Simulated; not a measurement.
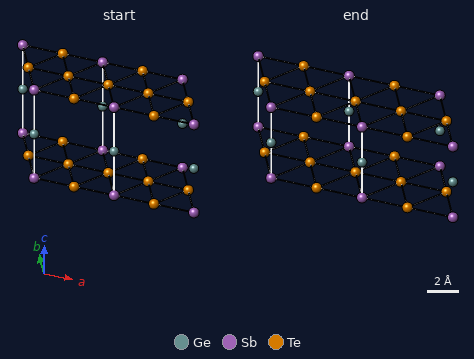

The structure of crystalline GeSbTe₃ (a generated structure, set up in P6/mmm) (coarse preliminary run) before (left) and after (right) a relaxation, at one scale.

A ball-and-stick model of the cell of the calculation, repeated 2 × 1 × 1 with one cell outlined, seen from a free direction.

Theory: DFT PBE, scalar-relativistic, plane waves, PAW. Set-up: plane-wave cutoff 420 eV; k-point mesh 6 × 6 × 4; occupations gaussian; smearing width 0.1 eV; no spin polarisation; cell and atoms relaxed; force threshold 0.04 eV/Å; at most 70 steps.

### What changed between the two?

The atoms keep their places relative to the cell (all moves are under 0.005 Å). The volume changes by +4.0 %, with a = b 5.658 → 6.438 Å (+13.8 %), c 6.767 → 5.438 Å (−19.6 %). Among the contacts that change: Te–Te 2.829 → 3.219 Å, Sb–Te 2.829 → 3.219 Å. The space group stays P6/mmm (No. 191). The energy falls by 4.267 eV per cell of the calculation in 7 accepted moves (9 points after the start). All forces vanish by symmetry, so only the cell relaxes. The pressure goes from 14.57 to 0.04 GPa. The SCF was repeated twice at an unchanged geometry on a basis and grid sized afresh for the cell, which shifted the energy by 19.5 meV per cell of the calculation at most.

Cost: the PBE cell relaxation behind this (5 atoms in its input) took 2 min on one thread of Intel Xeon Platinum 8259CL (Skylake/Cascade Lake), with a peak memory of 0.6 GiB. The command was `dft run input.yaml --threads 1 --pin off --max-ram 2560MiB --backend cpu --events-out ev --progress --plain --runs-dir out`. The host was shared with other jobs. The program was a development build.
